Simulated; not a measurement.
## YbS: 7 runs along one coordinate

System: YbS (Fm-3m, 2 atoms in the cell).
Method: DFT r2SCAN, scalar-relativistic, plane waves, PAW, no spin polarisation.

The 7 runs differ only in the geometry, by an even scaling of the cell at fixed fractional positions.

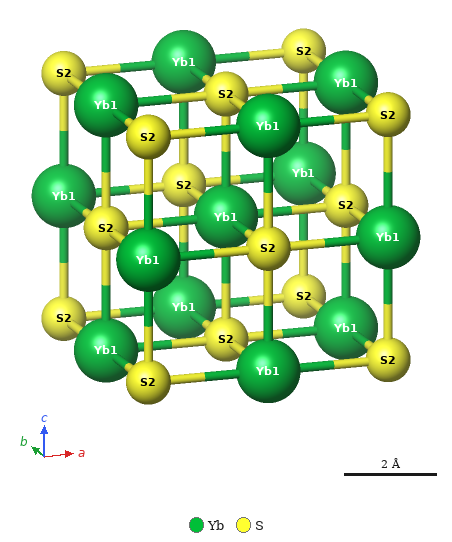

Figure 1. The structure of run 4 (ball-and-stick view of the cell 4 times as large as that of the calculation, set on its symmetry axes, seen slightly off an axis; atoms are numbered from 1 in the order of the input).

### Input of run 4
```yaml
crystal:
  lattice:
    - [0.0, 2.7853988438, 2.7853988438]
    - [2.7853988438, 0.0, 2.7853988438]
    - [2.7853988438, 2.7853988438, 0.0]
  atoms:
    - { symbol: Yb, position: [0.5, 0.5, 0.5] }
    - { symbol: S, position: [0.0, 0.0, 0.0] }
basis:
  ecutwfc: 500
  ecutrho_ratio: 4
kpoints:
  mp_grid: { grid: [10, 10, 10] }
hamiltonian:
  xc: r2scan
scf:
  occupations: { method: gaussian, width: 0.05 }
output:
  forces: true
  stress: true
  eigenvalues: true
```

Command:
```bash
dft run input.yaml --threads 4 --pin off --max-ram 7168MiB --backend cpu --events-out ev --progress --plain --runs-dir out
```

Run 6 differs from it as follows:
```diff
-    - [0.0, 2.7853988438, 2.7853988438]
-    - [2.7853988438, 0.0, 2.7853988438]
-    - [2.7853988438, 2.7853988438, 0.0]
+    - [0.0, 2.7977046926, 2.7977046926]
+    - [2.7977046926, 0.0, 2.7977046926]
+    - [2.7977046926, 2.7977046926, 0.0]
```

### Results, with one run withheld

```csv
run,volume per atom (Å³),"free energy per atom, from the lowest run given (meV)",pressure (GPa)
1,20.610,7.75,3.00
2,21.039,1.87,1.42
3,21.469,0.00,0.00
4,21.610,0.20,−0.44
5,21.723,0.62,−0.77
6,21.898,?,?
7,22.971,19.63,−3.94
```

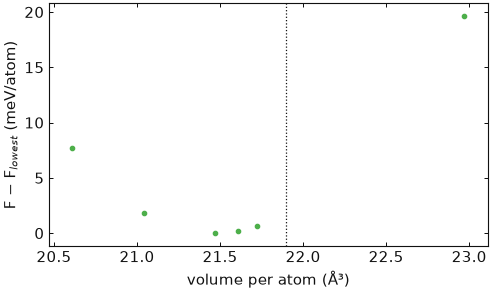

Figure 2. Free energy per atom of the runs given; the dotted line marks run 6.

What should run 6 give?

A cubic polynomial in V^(−2/3) (the Birch–Murnaghan form), fitted to the 6 runs given, misses them by under 0.01 meV per atom. With x = V^(−2/3) − 0.12913 Å⁻², it reads F = 0.0669 − 399.44 x + 6.0519e+05 x² + 6.4002e+05 x³ (meV per atom). At run 6 it gives 1.75 meV per atom, and the run itself gives 1.75. The slope of the fit gives a pressure −dF/dV of −1.28 GPa there, and the run prints −1.28 GPa. The fit has its minimum at 21.468 Å³ per atom, where V d²F/dV² gives 67.4 GPa: the bulk modulus at this level, since symmetry fixes the shape and the positions.

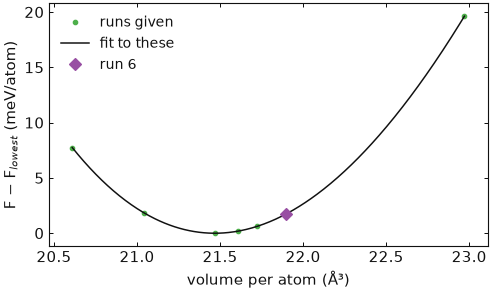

Figure 3. The fit and the withheld run.

### Output, shortened to warnings, some set-up lines, iterations and results (run 6)
```
Basis set: ecut = 500 eV, 1139 PW (Γ), exchange–correlation on 120×120×120 points (64 copies of the dense FFT grid, shifted against one another)
Symmetry: 48 space group operations
k-points: 47 of 1000
Initial density: superposition of atomic densities (neutral atoms: chi_scale 0, normalization atom), corrected by the library's trained network
[...]
SCF iter   1: F=—  HF=-14716.630891 eV  |F-HF|=—  |Δ(HF+E_count)|=         —  Δρ=3.44e-2  dr2=4.40e-1  dr2_τ=8.53e-3  ethr=1.77e-3  ⟨swp⟩=5.5  Hψ=4396  notcnv=0
SCF iter   2: F=—  HF=-14718.048167 eV  |F-HF|=—  |Δ(HF+E_count)|=    1.42e0  Δρ=2.14e-1  dr2=1.69e1  dr2_τ=2.81e-2  ethr=1.47e-3  ⟨swp⟩=6.0  Hψ=8293  notcnv=0  defer=5  …
SCF iter   3: F=—  HF=-14716.600488 eV  |F-HF|=—  |Δ(HF+E_count)|=    1.45e0  Δρ=1.86e-2  dr2=1.31e-1  dr2_τ=3.93e-4  ethr=1.47e-3  ⟨swp⟩=4.2  Hψ=3101  notcnv=0  defer=103
SCF iter   4: F=—  HF=-14716.572952 eV  |F-HF|=—  |Δ(HF+E_count)|=   2.75e-2  Δρ=1.95e-3  dr2=1.34e-3  dr2_τ=5.91e-5  ethr=4.35e-4  ⟨swp⟩=2.6  Hψ=2056  notcnv=0  defer=105
SCF iter   5: F=—  HF=-14716.574749 eV  |F-HF|=—  |Δ(HF+E_count)|=   1.80e-3  Δρ=4.95e-3  dr2=9.01e-3  dr2_τ=3.49e-5  ethr=4.47e-6  ⟨swp⟩=2.2  Hψ=1907  notcnv=0  defer=106
SCF iter   6: F=—  HF=-14716.573270 eV  |F-HF|=—  |Δ(HF+E_count)|=   1.48e-3  Δρ=1.13e-3  dr2=4.52e-4  dr2_τ=4.23e-6  ethr=4.47e-6  ⟨swp⟩=2.0  Hψ=1683  notcnv=0  defer=106
SCF iter   7: F=—  HF=-14716.573177 eV  |F-HF|=—  |Δ(HF+E_count)|=   9.30e-5  Δρ=3.32e-4  dr2=4.02e-5  dr2_τ=6.88e-8  ethr=1.51e-6  ⟨swp⟩=2.1  Hψ=1337  notcnv=0  defer=106
SCF iter   8: F=—  HF=-14716.573175 eV  |F-HF|=—  |Δ(HF+E_count)|=   1.25e-6  Δρ=2.38e-4  dr2=2.11e-5  dr2_τ=5.38e-8  ethr=1.34e-7  ⟨swp⟩=1.0  Hψ=975  notcnv=0  defer=106
SCF iter   9: F=—  HF=-14716.573174 eV  |F-HF|=—  |Δ(HF+E_count)|=   1.84e-6  Δρ=1.37e-4  dr2=7.02e-6  dr2_τ=4.30e-9  ethr=7.04e-8  ⟨swp⟩=1.0  Hψ=975  notcnv=0  defer=106
SCF iter  10: F=-14716.573172 eV  HF=-14716.573173 eV  |F-HF|=1.32e-7  |Δ(HF+E_count)|=   9.19e-7  Δρ=1.34e-5  dr2=7.01e-8  dr2_τ=4.59e-10  ethr=3.33e-10  ⟨swp⟩=11.1  Hψ=7366 …
SCF 1 converged in 10 iterations: F = -14716.573172 eV  dr2 = 7.01e-8
SCF converged after 10 iterations
Free energy (F): -14716.573172 eV
Harris-Foulkes:  -14716.573173 eV  (|F-HF|=1.32e-7)
Internal energy: -14716.572434 eV  (E = F + TS)
E sigma→0 (E₀):  -14716.572803 eV
Entropy (-TS):   -0.000739 eV (-0.369 meV/atom)
Fermi energy:    12.726304 eV
--- Per-component energies (eV) ---
  E_band       = 65.679561
  E_kinetic    = 466.231991
  E_local      = -6247.541881  (includes V_loc(G=0)·N_el)
  E_nonlocal   = 572.305575
  E_hartree    = 2734.059444
  E_xc         = -255.258583
  E_vxc        = -327.123738  (∫ρ·V_xc dr)
  E_paw        = -7972.772420  (= ΣΔE_a)
  E_vpaw       = 115.269117  (= ΣTr[D̂ρ^β])
  E_aug_tail   = 0.000003  (compensation charges beyond the density's cutoff)
  E_vtau       = 18.447201  (kinetic-family band-sum trace: ∫τ·v_τ [+ j·A + Jᵃ·Aᵃ] dr)
  E_ewald      = -4014.336002
  E_core_change = 0.739440  (= ΣΔE_core)
  E_smearing   = -0.000739  (= −TS)
  E_closure    = -0.000000  (closes the sum)
  Σ components = -14716.573172   (vs F -14716.573172, Δ=0.00e0)
--- Forces (eV/Å), atoms counted from 1 ---
  atom   1  Yb     0.00000000    -0.00000000     0.00000000
  atom   2  S     -0.00000000     0.00000000     0.00000000
  max |Σ_I F_I| component: 1.33e-28 eV/Å
--- Stress (GPa, compression-positive) ---
       -1.278651      -0.000000      -0.000000
        0.000000      -1.278651       0.000000
        0.000000      -0.000000      -1.278651
  P = ⅓ Tr σ = -1.2787 GPa (-12.787 kbar)
```

Cost: 7 timed runs behind this (r2SCAN single point; inputs of 2 atoms) took 1.7 to 2.2 s of wall time each (median 2.1 s), on 4 threads of Arm Neoverse V2. The hosts were shared, and the program was a development build.
